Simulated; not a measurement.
# What a change does: band-structure calculation on SiC

System: SiC (2 atoms in the cell).
Method of the first run: DFT, PBE, plane waves, PAW, no spin polarisation.

The structure was built on a prototype by a generator. The geometry comes from this level: r2SCAN (a point of a series of strains). Text and figures count atoms from 1; the logs count them from 0 in places.

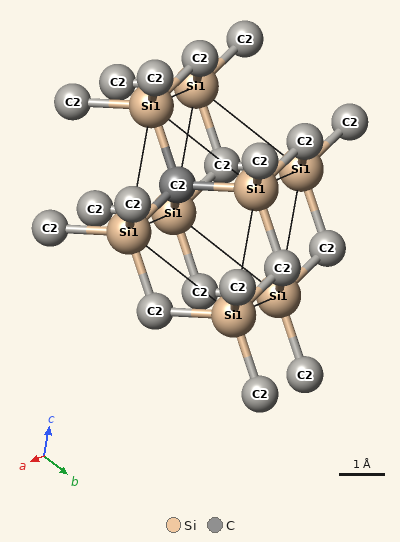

Figure 1. The input geometry (ball-and-stick view of the reduced cell, seen slightly off an axis; neighbours outside the cell are drawn fainter; atoms are numbered from 1 in the order of the input).

## The input, the first run
```yaml
crystal:
  lattice:
    - [0.0, 2.1713003854, 2.1780523476]
    - [2.1713003854, 0.0, 2.1780523476]
    - [2.1713003854, 2.1713003854, 0.0]
  atoms:
    - { symbol: Si, position: [0.0, 0.0, 0.0] }
    - { symbol: C, position: [0.25, 0.25, 0.25] }
kpoints:
  mp_grid: { grid: [10, 10, 10] }
  band_path:
    path:
      - [0.0, 0.0, 0.0]
      - [-0.5, -0.5, 0.0]
      - [-0.375, -0.375, 0.25]
      - [-0.375, 0.0, 0.375]
      - [0.0, 0.0, 0.5]
      - [-0.5, -0.25, 0.25]
    npoints: 1
hamiltonian:
  xc: pbe
scf:
  occupations: { method: fermi_dirac, width: 0.02 }
  n_extra_bands: 4
output:
  forces: true
  stress: true
  eigenvalues: true
```

Hardware: 4 threads of an Arm (aarch64) CPU, shared host.

## Output, shortened to warnings, some set-up lines, iterations and results (the first run)
```
Basis set: ecut = 420 eV, 411 PW (Γ), exchange–correlation on 48×48×48 points (8 copies of the dense FFT grid, shifted against one another)
Symmetry: 8 space group operations
k-points: 102 of 1000 (time reversal used)
Initial density: superposition of atomic densities (neutral atoms: chi_scale 0, normalization atom), corrected by the library's trained network
[...]
SCF iter   1: F=—  HF=-887.152824 eV  |F-HF|=—  |Δ(HF+E_count)|=         —  Δρ=2.20e-3  dr2=1.00e-3  ethr=1.77e-3  ⟨swp⟩=6.2  Hψ=6855  notcnv=0
SCF iter   2: F=—  HF=-887.152819 eV  |F-HF|=—  |Δ(HF+E_count)|=   5.10e-6  Δρ=8.24e-4  dr2=8.50e-5  ethr=1.25e-5  ⟨swp⟩=2.4  Hψ=2303  notcnv=0
SCF iter   3: F=—  HF=-887.152834 eV  |F-HF|=—  |Δ(HF+E_count)|=   1.45e-5  Δρ=3.58e-4  dr2=6.31e-6  ethr=1.06e-6  ⟨swp⟩=2.6  Hψ=1213  notcnv=0
SCF iter   4: F=—  HF=-887.152860 eV  |F-HF|=—  |Δ(HF+E_count)|=   2.60e-5  Δρ=4.16e-5  dr2=3.08e-7  ethr=7.89e-8  ⟨swp⟩=2.1  Hψ=1200  notcnv=0
SCF iter   5: F=-887.152860 eV  HF=-887.152860 eV  |F-HF|=1.61e-9  |Δ(HF+E_count)|=   1.40e-7  Δρ=2.91e-6  dr2=7.83e-10  ethr=3.85e-9  ⟨swp⟩=2.2  Hψ=1192  notcnv=0
SCF iter   6: F=-887.152860 eV  HF=-887.152860 eV  |F-HF|=3.73e-11  |Δ(HF+E_count)|=   1.95e-9  Δρ=3.42e-7  dr2=1.02e-11  ethr=9.79e-12  ⟨swp⟩=1.5  Hψ=2456  notcnv=0
SCF 1 converged in 6 iterations: F = -887.152860 eV  dr2 = 1.02e-11
NSCF: frozen V_eff on 6 k-points
SCF converged after 6 iterations
Free energy (F): -887.152860 eV
Harris-Foulkes:  -887.152860 eV  (|F-HF|=3.73e-11)
Internal energy: -887.152860 eV  (E = F + TS)
E sigma→0 (E₀):  -887.152860 eV
Fermi energy:    10.250858 eV
--- Per-component energies (eV) ---
  E_band       = 29.297653
  E_kinetic    = 136.133191
  E_local      = -103.950651  (includes V_loc(G=0)·N_el)
  E_nonlocal   = 51.944898
  E_hartree    = 31.983601
  E_xc         = -105.638358
  E_vxc        = -109.545670  (∫ρ·V_xc dr)
  E_paw        = -612.127114  (= ΣΔE_a)
  E_vpaw       = -9.251323  (= ΣTr[D̂ρ^β])
  E_aug_tail   = 0.000014  (compensation charges beyond the density's cutoff)
  E_ewald      = -285.498442
  E_smearing   = -0.000000  (= −TS)
  E_closure    = 0.000000  (closes the sum)
  Σ components = -887.152860   (vs F -887.152860, Δ=0.00e0)
--- Forces (eV/Å), atoms counted from 1 ---
  atom   1  Si     0.00000000    -0.00000000     0.00000000
  atom   2  C     -0.00000000    -0.00000000     0.00000000
  max |Σ_I F_I| component: 5.55e-17 eV/Å
--- Stress (GPa, compression-positive) ---
        5.253672      -0.000000      -0.000000
       -0.000000       5.253672       0.000000
        0.000000       0.000000       4.450805
  P = ⅓ Tr σ = 4.9860 GPa (49.860 kbar)
```

The input of the second run differs as follows (lines with − go, lines with + come):
```diff
-  xc: pbe
+  xc: r2scan
-  occupations: { method: fermi_dirac, width: 0.02 }
+  occupations: { method: fixed }
```

What does this change do to the results?

The total energies belong to different methods, so their difference says nothing on which is more stable or more accurate. The gap on the mesh goes from 1.34 to 1.69 eV. The pressure goes from 4.99 to 1.47 GPa. The functional changes from PBE to r2SCAN. The SCF takes 7 iterations against 6. The default cutoff goes from 420 to 500 eV with the change. The plane waves at Γ go from 411 to 531.

## Output, shortened to warnings, some set-up lines, iterations and results (the second run)
```
Basis set: ecut = 500 eV, 531 PW (Γ), exchange–correlation on 96×96×96 points (64 copies of the dense FFT grid, shifted against one another)
Symmetry: 8 space group operations
k-points: 102 of 1000 (time reversal used)
Initial density: superposition of atomic densities (neutral atoms: chi_scale 0, normalization atom), corrected by the library's trained network
[...]
SCF iter   1: F=—  HF=-891.288229 eV  |F-HF|=—  |Δ(HF+E_count)|=         —  Δρ=5.89e-3  dr2=4.86e-3  dr2_τ=1.98e-1  ethr=1.77e-3  ⟨swp⟩=5.1  Hψ=5814  notcnv=0  defer=184
SCF iter   2: F=—  HF=-891.333201 eV  |F-HF|=—  |Δ(HF+E_count)|=   4.50e-2  Δρ=4.01e-3  dr2=1.78e-3  dr2_τ=3.54e-5  ethr=6.07e-5  ⟨swp⟩=2.0  Hψ=2256  notcnv=0  defer=196
SCF iter   3: F=—  HF=-891.333168 eV  |F-HF|=—  |Δ(HF+E_count)|=   3.25e-5  Δρ=1.01e-3  dr2=1.69e-4  dr2_τ=5.68e-6  ethr=2.23e-5  ⟨swp⟩=2.6  Hψ=1393  notcnv=0  defer=202
SCF iter   4: F=—  HF=-891.333195 eV  |F-HF|=—  |Δ(HF+E_count)|=   2.70e-5  Δρ=9.40e-5  dr2=1.32e-6  dr2_τ=3.30e-7  ethr=2.12e-6  ⟨swp⟩=2.4  Hψ=1389  notcnv=0  defer=203
SCF iter   5: F=—  HF=-891.333195 eV  |F-HF|=—  |Δ(HF+E_count)|=   8.90e-8  Δρ=5.66e-5  dr2=5.84e-7  dr2_τ=2.30e-8  ethr=1.65e-8  ⟨swp⟩=2.0  Hψ=1205  notcnv=0
SCF iter   6: F=—  HF=-891.333195 eV  |F-HF|=—  |Δ(HF+E_count)|=   3.92e-8  Δρ=2.60e-5  dr2=1.20e-7  dr2_τ=8.11e-10  ethr=7.29e-9  ⟨swp⟩=2.0  Hψ=1121  notcnv=0
SCF iter   7: F=-891.333195 eV  HF=-891.333195 eV  |F-HF|=1.10e-9  |Δ(HF+E_count)|=   2.19e-9  Δρ=5.41e-6  dr2=5.19e-9  dr2_τ=3.81e-11  ethr=1.25e-9  ⟨swp⟩=5.9  Hψ=4065  …
SCF 1 converged in 7 iterations: F = -891.333195 eV  dr2 = 5.19e-9
NSCF: frozen V_eff on 6 k-points
SCF converged after 7 iterations
Free energy (F): -891.333195 eV
Harris-Foulkes:  -891.333195 eV  (|F-HF|=1.10e-9)
Internal energy: -891.333195 eV  (E = F + TS)
E sigma→0 (E₀):  -891.333195 eV
Fermi energy:    9.463104 eV
--- Per-component energies (eV) ---
  E_band       = 26.067013
  E_kinetic    = 136.393015
  E_local      = -103.182652  (includes V_loc(G=0)·N_el)
  E_nonlocal   = 50.455613
  E_hartree    = 32.402320
  E_xc         = -101.478338
  E_vxc        = -118.802253  (∫ρ·V_xc dr)
  E_paw        = -620.323513  (= ΣΔE_a)
  E_vpaw       = -9.176319  (= ΣTr[D̂ρ^β])
  E_aug_tail   = 0.000008  (compensation charges beyond the density's cutoff)
  E_vtau       = 5.574462  (kinetic-family band-sum trace: ∫τ·v_τ [+ j·A + Jᵃ·Aᵃ] dr)
  E_ewald      = -285.498442
  E_core_change = -0.101207  (= ΣΔE_core)
  E_smearing   = -0.000000  (= −TS)
  E_closure    = -0.000000  (closes the sum)
  Σ components = -891.333195   (vs F -891.333195, Δ=0.00e0)
--- Forces (eV/Å), atoms counted from 1 ---
  atom   1  Si     0.00000000     0.00000000    -0.00000000
  atom   2  C     -0.00000000     0.00000000     0.00000000
  max |Σ_I F_I| component: 1.11e-16 eV/Å
--- Stress (GPa, compression-positive) ---
        1.756749       0.000000      -0.000000
        0.000000       1.756749       0.000000
       -0.000000       0.000000       0.881600
  P = ⅓ Tr σ = 1.4650 GPa (14.650 kbar)
```

## The two runs side by side

| quantity | the first run | the second run |
| --- | --- | --- |
| outcome | converged | converged |
| free energy per atom (eV) | −443.5764 | −445.6666 |
| gap on the mesh (eV) | 1.34 | 1.69 |
| pressure (GPa) | 4.99 | 1.47 |
| largest force (eV/Å) | 0.000 | 0.000 |
| SCF iterations | 6 | 7 |
| irreducible k-points | 102 | 102 |
| plane waves at Γ | 411 | 531 |
| wall time (shared host) | 0.95 s | 1.9 s |
